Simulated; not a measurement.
## Single-point calculation of ZrN (part 2 of 2)

ZrN (slab, 6 atoms in the cell); DFT, LDA, all-electron LAPW, scalar-relativistic, no spin polarisation; 11×11×1 k-mesh, Fermi–Dirac smearing of 0.05 eV.

Geometry of the input (Å; fractional positions):
```
3.1992  0.0000  0.0000
0.0000  3.1992  0.0000
0.0000  0.0000  20.5244
Zr 0.2500  0.2500  0.3898
N  0.7500  0.7500  0.3898
Zr 0.7500  0.7500  0.5000
N  0.2500  0.2500  0.5000
Zr 0.2500  0.2500  0.6102
N  0.7500  0.7500  0.6102
```

Output, continued:
```
  k-point 2: bands = ["-393.7187", "-393.7187", "-393.1132", "-369.7377", "-369.0374", "-369.0374", "-307.3536", "-307.3536", "-307.2914", "-307.2914", "-307.2914", "-307.2914", "-306.7103", "-306.7103", "-306.7006", "-165.1574", "-165.1574", "-165.1425", "-165.1425", "-165.1425", "-165.1425", "-165.0982", "-165.0982", "-165.0960", "-165.0960", "-164.5296", "-164.5243", "-164.5193", "-164.5193", "-164.5177", "-44.9410", "-44.9312", "-44.4761", "-23.4286", "-23.3634", "-23.0421", "-23.0113", "-22.7809", "-22.7355", "-22.5931", "-22.5175", "-22.4022", "-10.8862", "-10.2102", "-9.8463", "-1.1349", "-0.7844", "0.0305", "0.2086", "0.2789", "0.5005", "0.8440", "0.8440", "1.1020", "3.2280", "4.0093", "4.5336", "4.8863", "4.9469", "5.3293", "5.8913", "6.9524", "6.9813", "7.6387", "8.2837", "8.4294", "8.4737"]
  k-point 20: bands = ["-393.7187", "-393.7187", "-393.1132", "-369.7377", "-369.0374", "-369.0374", "-307.3536", "-307.3536", "-307.2914", "-307.2914", "-307.2914", "-307.2914", "-306.7103", "-306.7103", "-306.7006", "-165.1574", "-165.1574", "-165.1425", "-165.1425", "-165.1425", "-165.1425", "-165.0982", "-165.0982", "-165.0960", "-165.0960", "-164.5296", "-164.5243", "-164.5193", "-164.5193", "-164.5177", "-44.8416", "-44.8412", "-44.3897", "-23.4108", "-23.4023", "-23.2846", "-23.2692", "-23.1853", "-23.1387", "-22.8784", "-22.8706", "-22.6571", "-10.9803", "-10.3373", "-9.9443", "-0.4500", "-0.2905", "-0.1164", "0.3081", "0.3114", "0.5991", "1.2127", "1.3999", "1.7746", "2.6447", "2.8533", "4.8386", "4.9078", "6.8007", "7.6658", "7.6900", "8.1951", "9.2413", "9.2735", "9.3516", "9.3868", "9.7014"]
--- Löwdin populations: 6 sites ---
  site symbol       q [e]
     0     Zr     39.1696
     1      N      7.7638
     2     Zr     39.2857
     3      N      7.6508
     4     Zr     39.1696
     5      N      7.7638
  spilling = 0.001395 (of n_electrons = 141.000000)
```

File dos.tsv:
```
# E-E_F[eV]	g_bin_mean(E)[states/eV]	N(E)
# format = dft-dos/2
# fermi_ev = 4.666325
# fermi_mp_grid = 11 11 1
# fermi_mp_shift = 0 0 0
# tetrahedron_fermi_ev = 4.682865
# g_bin_mean(E): the states in a bin one row spacing wide, centred on E, divided by that spacing. States that the method places at a single energy (under output.dos.method: tetrahedron, those of a tetrahedron whose four corners have one energy) are counted whole in the row whose bin holds that energy (on the edge of two bins, in the lower row). The sum of g_bin_mean over a run of rows, times the row spacing, is the number of states from half a spacing under the first of them to half a spacing over the last (a plain sum, not the trapezoid rule).
-14.000000	3.343442e0	8.914576e1
-13.800000	1.598011e0	8.961772e1
-13.600000	1.019421e0	8.985059e1
-13.400000	2.760772e-1	9.000000e1
-13.200000	0.000000e0	9.000000e1
-13.000000	0.000000e0	9.000000e1
-12.800000	0.000000e0	9.000000e1
-12.600000	0.000000e0	9.000000e1
-12.400000	0.000000e0	9.000000e1
-12.200000	0.000000e0	9.000000e1
-12.000000	0.000000e0	9.000000e1
-11.800000	0.000000e0	9.000000e1
-11.600000	0.000000e0	9.000000e1
-11.400000	0.000000e0	9.000000e1
-11.200000	0.000000e0	9.000000e1
-11.000000	0.000000e0	9.000000e1
-10.800000	0.000000e0	9.000000e1
-10.600000	0.000000e0	9.000000e1
-10.400000	0.000000e0	9.000000e1
-10.200000	0.000000e0	9.000000e1
-10.000000	0.000000e0	9.000000e1
-9.800000	0.000000e0	9.000000e1
-9.600000	0.000000e0	9.000000e1
-9.400000	0.000000e0	9.000000e1
-9.200000	0.000000e0	9.000000e1
-9.000000	0.000000e0	9.000000e1
-8.800000	0.000000e0	9.000000e1
-8.600000	0.000000e0	9.000000e1
-8.400000	0.000000e0	9.000000e1
-8.200000	0.000000e0	9.000000e1
-8.000000	0.000000e0	9.000000e1
-7.800000	0.000000e0	9.000000e1
-7.600000	0.000000e0	9.000000e1
-7.400000	3.345361e-1	9.001220e1
-7.200000	6.512491e-1	9.012572e1
-7.000000	1.355375e0	9.033114e1
-6.800000	1.662762e0	9.062575e1
-6.600000	2.133354e0	9.099210e1
-6.400000	3.300675e0	9.154974e1
-6.200000	3.645735e0	9.225602e1
-6.000000	2.974229e0	9.291768e1
-5.800000	3.590827e0	9.356520e1
-5.600000	3.805209e0	9.430924e1
-5.400000	5.229444e0	9.522191e1
-5.200000	6.664633e0	9.634728e1
-5.000000	8.719970e0	9.787331e1
-4.800000	8.587959e0	9.967973e1
-4.600000	6.324556e0	1.011927e2
-4.400000	7.538332e0	1.025346e2
-4.200000	5.453879e0	1.038496e2
-4.000000	5.012412e0	1.048837e2
-3.800000	4.594126e0	1.059063e2
-3.600000	3.783025e0	1.067229e2
-3.400000	2.518449e0	1.073773e2
-3.200000	1.111497e0	1.077103e2
-3.000000	6.145472e-1	1.078679e2
-2.800000	2.939460e-1	1.079637e2
-2.600000	9.031457e-2	1.079916e2
-2.400000	1.522995e-1	1.080008e2
-2.200000	1.823501e-1	1.080466e2
-2.000000	6.423544e-1	1.081106e2
-1.800000	1.032699e0	1.083134e2
-1.600000	1.047168e0	1.084986e2
-1.400000	1.174402e0	1.087328e2
-1.200000	1.104497e0	1.089532e2
-1.000000	1.321128e0	1.091857e2
-0.800000	1.557522e0	1.094906e2
-0.600000	1.427132e0	1.097832e2
-0.400000	1.809455e0	1.100888e2
-0.200000	2.200899e0	1.104936e2
0.000000	2.259159e0	1.109633e2
0.200000	3.212514e0	1.114294e2
0.400000	4.106127e0	1.122468e2
0.600000	4.789291e0	1.131375e2
0.800000	4.865729e0	1.140871e2
1.000000	4.297350e0	1.149978e2
1.200000	4.506176e0	1.159354e2
1.400000	3.402400e0	1.166958e2
1.600000	3.018218e0	1.173309e2
1.800000	2.758570e0	1.178931e2
2.000000	6.533277e0	1.186341e2
2.200000	5.704953e0	1.201399e2
2.400000	4.546917e0	1.210598e2
2.600000	5.098284e0	1.220285e2
2.800000	7.203972e0	1.232541e2
3.000000	7.568363e0	1.248450e2
3.200000	6.248714e0	1.261912e2
3.400000	6.401602e0	1.273490e2
3.600000	8.150323e0	1.292119e2
3.800000	3.170353e0	1.300029e2
4.000000	2.809241e0	1.305811e2
4.200000	2.783322e0	1.311351e2
4.400000	2.788972e0	1.316891e2
4.600000	3.570585e0	1.322674e2
4.800000	2.603136e0	1.329869e2
5.000000	1.875437e0	1.333863e2
5.200000	1.451786e0	1.337448e2
5.400000	6.322794e-1	1.340000e2
5.600000	0.000000e0	1.340000e2
5.800000	0.000000e0	1.340000e2
6.000000	0.000000e0	1.340000e2
6.200000	0.000000e0	1.340000e2
6.400000	0.000000e0	1.340000e2
6.600000	0.000000e0	1.340000e2
6.800000	0.000000e0	1.340000e2
7.000000	0.000000e0	1.340000e2
7.200000	0.000000e0	1.340000e2
7.400000	0.000000e0	1.340000e2
7.600000	0.000000e0	1.340000e2
7.800000	0.000000e0	1.340000e2
8.000000	0.000000e0	1.340000e2
```

File populations.tsv:
```
# site	symbol	l	j	q
# orbitals = lowdin
# n_electrons = 141.000000
# spilling = 0.001395
# projection_atom_Zr: 1s2 2s2 2p6 3s2 3p6 3d10 4s2 4p6 4d2 5s2
# projection_atom_N: 1s2 2s2 2p3
0	Zr	0_1S	-	1.999996
0	Zr	0_2S	-	1.999869
0	Zr	0_3S	-	1.997562
0	Zr	0_4S	-	1.953977
0	Zr	0_5S	-	0.455247
0	Zr	1_2P	-	5.999997
0	Zr	1_3P	-	5.999868
0	Zr	1_4P	-	5.979698
0	Zr	2_3D	-	9.999950
0	Zr	2_4D	-	2.783412
1	N	0_1S	-	1.996786
1	N	0_2S	-	1.548038
1	N	1_2P	-	4.218970
2	Zr	0_1S	-	1.999995
2	Zr	0_2S	-	1.999832
2	Zr	0_3S	-	1.996850
2	Zr	0_4S	-	1.941837
2	Zr	0_5S	-	0.419873
2	Zr	1_2P	-	5.999997
2	Zr	1_3P	-	5.999855
2	Zr	1_4P	-	5.980629
2	Zr	2_3D	-	9.999943
2	Zr	2_4D	-	2.946872
3	N	0_1S	-	1.996326
3	N	0_2S	-	1.500634
3	N	1_2P	-	4.153874
4	Zr	0_1S	-	1.999996
4	Zr	0_2S	-	1.999869
4	Zr	0_3S	-	1.997562
4	Zr	0_4S	-	1.953977
4	Zr	0_5S	-	0.455247
4	Zr	1_2P	-	5.999997
4	Zr	1_3P	-	5.999868
4	Zr	1_4P	-	5.979698
4	Zr	2_3D	-	9.999950
4	Zr	2_4D	-	2.783412
5	N	0_1S	-	1.996786
5	N	0_2S	-	1.548038
5	N	1_2P	-	4.218970
```

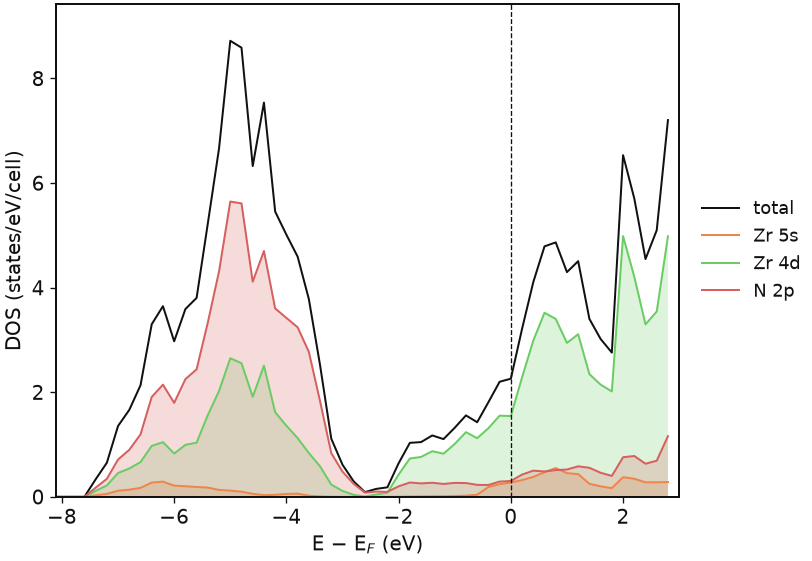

Figure 1. Density of states (projected on atomic shells), with energies from the Fermi level. There are states at the Fermi level: a metal at this level of theory.

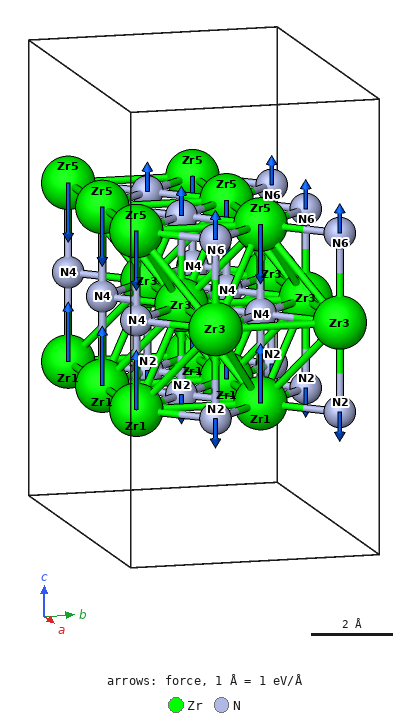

Figure 2. Forces on the atoms as blue arrows (ball-and-stick view of the 3 × 2 repeat of the cell, with the vacuum cut short, seen slightly off an axis; atoms are numbered from 1 in the order of the input). The largest act on Zr1, Zr5 (1.53 eV/Å); N2, N6 (0.77 eV/Å). The geometry is not a stationary point of this energy.

Key numbers:

```csv
quantity,value
outcome,converged
electrons in bands,111
free energy,−297912.2343 eV
Fermi energy,4.666 eV
electronic character,metal
largest force (length of the vector),1.527 eV/Å
hardware,"2 threads of Arm Neoverse V2, 24 GiB of memory available, shared host"
wall time,96 s (CPU time 3.2 min)
peak memory,0.75 GiB
```

Remarks:

The cell holds an odd number of electrons but the run has no spin polarisation.
